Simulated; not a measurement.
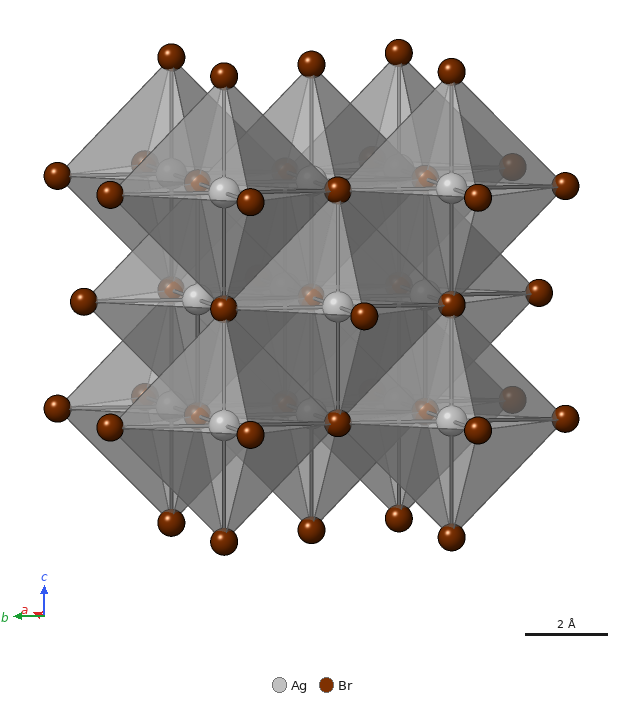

*The structure as given in the input (polyhedral view of the cell 4 times as large as that of the calculation, set on its symmetry axes, seen at an oblique angle; polyhedra are completed across the faces of the cell).*

Single-point calculation, with input and output: AgBr

- system: AgBr (Fm-3m, 2 atoms in the cell)
- method: DFT, PBE, plane waves, PAW

The run did not end well.

**Output**
```
Ag: output.efg is read without spin–orbit coupling, which moves field gradients at and beside such atoms by some per cent and up to a factor of two; PAW files take it under magnetization.noncollinear and magnetization.spin_orbit
the run goes by scf.lower_state_search full: where its kind and settings allow, a search for a lower-energy state can add stability tests and further SCF calculations, which can take many times as long as the SCF (see the manual's entry of the key); standard usually adds fewer, off none
Engine: dft, aarch64-unknown-linux-gnu
Pseudopotentials: kind: paw
Pseudopotential: Ag, paw, valence charge 19, recommended cutoff 420 eV (normal), Ag.paw
Pseudopotential: Br, paw, valence charge 7, recommended cutoff 420 eV (normal), Br.paw
Functional definition: PBE
  parameter kappa = 0.804
  parameter beta = 0.06672455060314922
  exchange = pbe_x(kappa = kappa, mu = beta*pi^2/3)
  correlation = pbe_c(beta = beta)
Crystal: 2 atoms, lattice volume = 47.287 Å³
Basis set: ecut = 420 eV, 941 PW (Γ), exchange–correlation on 60×60×60 points (8 copies of the dense FFT grid, shifted against one another)
Bands: 17, of which v1, the nominal top of the filled ones, is band 13 counted from 1 (12 counted from 0)
Symmetry: 48 space group operations
Space group: Fm-3m (ITA 225), of the structure as read, at distance tolerance 3.6e-5 Å
k-points: 29 of 512
Non-local potential: Ag, projectors of the file, l = 0: 3, l = 1: 2, l = 2: 2, l = 3: 1
Non-local potential: Br, projectors of the file, l = 0: 2, l = 1: 2, l = 2: 2
PAW form: soft (Blöchl's): semilocal exchange-correlation on the pseudo side does not see the compensation charge
PAW one-centre angular grid: Ag, 590 points (default); XC on 64 Gauss nodes
PAW one-centre angular grid: Br, 110 points (default); XC on 64 Gauss nodes
Initial density: superposition of atomic densities (neutral atoms: chi_scale 0, normalization atom), corrected by the library's trained network
Initial wavefunctions: pseudopotential atomic-orbital guess
Functional: x = pbe(κ = 0.804, μ = 0.2195149727645171), c = pbe(β = 0.06672455060314922)
SCF iter   1: F=—  HF=-10374.348323 eV  |F-HF|=—  |Δ(HF+E_count)|=         —  Δρ=4.67e-4  dr2=5.65e-5  ethr=1.77e-3  ⟨swp⟩=7.3  Hψ=2099  notcnv=0
preconditioner: auto → none  [insulator: Δε(μ)=0.670 eV  Ē_g=10.605 eV  σ=0.020 eV  W_gap=1.00  n_scr=14 (ndim 8)  ℏωp=22.9 eV  f_vac=0.022  D(μ)=0.00/eV (n_scr^D=0)  ε∞_Penn≈5.7]
SCF iter   2: F=—  HF=-10374.348869 eV  |F-HF|=—  |Δ(HF+E_count)|=   5.46e-4  Δρ=2.91e-4  dr2=2.45e-5  ethr=2.17e-7  ⟨swp⟩=4.7  Hψ=1809  notcnv=0  defer=1
SCF iter   3: F=—  HF=-10374.348864 eV  |F-HF|=—  |Δ(HF+E_count)|=   5.97e-6  Δρ=1.16e-4  dr2=4.69e-6  ethr=9.43e-8  ⟨swp⟩=3.0  Hψ=1194  notcnv=0
iter 4 solved again at ethr=1.37e-10 eV; its pass at ethr=1.80e-8 eV (dr2=3.56e-8 eV) is discarded
SCF iter   4: F=—  HF=-10374.348862 eV  |F-HF|=—  |Δ(HF+E_count)|=   1.52e-6  Δρ=7.35e-6  dr2=3.92e-8  ethr=1.37e-10  ⟨swp⟩=3.0  Hψ=1815  notcnv=0
SCF iter   5: F=-10374.348862 eV  HF=-10374.348862 eV  |F-HF|=6.00e-11  |Δ(HF+E_count)|=   1.51e-8  Δρ=3.69e-7  dr2=7.69e-11  ethr=1.37e-10  ⟨swp⟩=2.3  Hψ=882  notcnv=0
SCF iter   6: F=-10374.348862 eV  HF=-10374.348862 eV  |F-HF|=9.64e-11  |Δ(HF+E_count)|=  5.64e-11  Δρ=3.82e-7  dr2=1.18e-10  ethr=1.00e-12  ⟨swp⟩=4.0  Hψ=1471  notcnv=0
SCF 1 converged in 6 iterations: F = -10374.348862 eV  dr2 = 1.18e-10
  greatest PAW one-centre occupation: 1.000 electrons in one spin orbital (limit 2), on the Ag atom at site 0 (counted from 0), in its partial waves of l = 0
Symmetry: 1 space group operations
k-points: 260 of 512 (time reversal used)
Initial density: read from a saved state, or passed on in memory by an earlier SCF of this step, an earlier step, the calling program or the single point that the run made first
iter 1 solved again at ethr=2.45e-6 eV; its pass at ethr=1.00e-1 eV (dr2=6.37e-4 eV) is discarded
SCF iter   1: F=—  HF=-10374.348862 eV  |F-HF|=—  |Δ(HF+E_count)|=         —  Δρ=1.54e-6  dr2=8.57e-10  ethr=2.45e-6  ⟨swp⟩=7.7  Hψ=34214  notcnv=0
eigensolver tolerance schedule: the retry pair's looser diagonalisation over-reported the residual by 742976.50 of it (diagonalisation noise at an unbounded share of the residual, at the tolerance the schedule requests for it); recorded, not acted on — ethr = c·dr2/N_el stays at c = 1.0e-1
preconditioner: auto → none  [insulator: Δε(μ)=0.672 eV  Ē_g=10.607 eV  σ=0.020 eV  W_gap=1.00  n_scr=14 (ndim 8)  ℏωp=22.9 eV  f_vac=0.022  D(μ)=0.00/eV (n_scr^D=0)  ε∞_Penn≈5.7]
SCF iter   2: F=-10374.348862 eV  HF=-10374.348862 eV  |F-HF|=1.58e-9  |Δ(HF+E_count)|=   2.40e-7  Δρ=2.15e-6  dr2=2.05e-9  ethr=3.30e-12  ⟨swp⟩=5.5  Hψ=18094  notcnv=0
SCF iter   3: F=-10374.348862 eV  HF=-10374.348862 eV  |F-HF|=1.58e-9  |Δ(HF+E_count)|=  3.64e-12  Δρ=2.15e-6  dr2=2.05e-9  ethr=3.30e-12  ⟨swp⟩=5.5  Hψ=18095  notcnv=0
SCF 2 converged in 3 iterations: F = -10374.348862 eV  dr2 = 2.05e-9
Step cancelled. What follows is not a result of the run: it is the report of the last solve that finished, which converged after 3 SCF iterations.
Free energy (F): -10374.348862 eV
Harris-Foulkes:  -10374.348862 eV  (|F-HF|=1.58e-9)
Internal energy: -10374.348862 eV  (E = F + TS)
E sigma→0 (E₀):  -10374.348862 eV
Fermi energy:    8.566996 eV
--- Per-component energies (eV) ---
  E_band       = -361.615909
  E_kinetic    = 661.707771
  E_local      = -3325.086732  (includes V_loc(G=0)·N_el)
  E_nonlocal   = 153.892637
  E_hartree    = 1456.077379
  E_xc         = -447.554918
  E_vxc        = -336.076809  (∫ρ·V_xc dr)
  E_paw        = -6152.066804  (= ΣΔE_a)
  E_vpaw       = -428.209177  (= ΣTr[D̂ρ^β])
  E_aug_tail   = 0.000319  (compensation charges beyond the density's cutoff)
  E_ewald      = -2721.318514
  E_smearing   = -0.000000  (= −TS)
  E_closure    = 0.000000  (closes the sum)
  Σ components = -10374.348862   (vs F -10374.348862, Δ=0.00e0)
End of that report.
Error: SIGTERM received: cancelled by the caller after 7 completed passes of a stability check
```

This output came from the following input.

**Input file**
```yaml
crystal:
  lattice:
    - [0.0, 2.87015, 2.87015]
    - [2.87015, 0.0, 2.87015]
    - [2.87015, 2.87015, 0.0]
  atoms:
    - { symbol: Ag, position: [0.0, 0.0, 0.0] }
    - { symbol: Br, position: [0.5, 0.5, 0.5] }
kpoints:
  mp_grid: { grid: [8, 8, 8] }
scf:
  occupations: { method: fermi_dirac, width: 0.02 }
  lower_state_search: full
  algorithm: direct_min
hamiltonian:
  xc: pbe
  pseudopotentials: { kind: paw }
output:
  forces: true
  stress: true
  populations: true
  efg: { quadrupole_moments_barn: { Br: 0.2579 }, contact_densities: true }
```

Launched with:
```bash
dft run input.yaml --threads 1 --pin off --max-ram 2560MiB --backend cpu --events-out ev --progress --plain --runs-dir out
```

**What the run reported**

| quantity | value |
| --- | --- |
| outcome | stopped at the time limit |
| space group (tolerance 0.01 Å) | Fm-3m (225) |
| hardware | 1 thread of an Arm (aarch64) CPU, shared host |
| wall time | 72 s |
| peak memory | 0.64 GiB |

**What went wrong**

Settings noted for this run: scf.lower_state_search = "full", scf.algorithm = "direct_min". The run was cut off by its time limit, so the output is incomplete. The program warns: the field gradients leave out spin–orbit coupling.
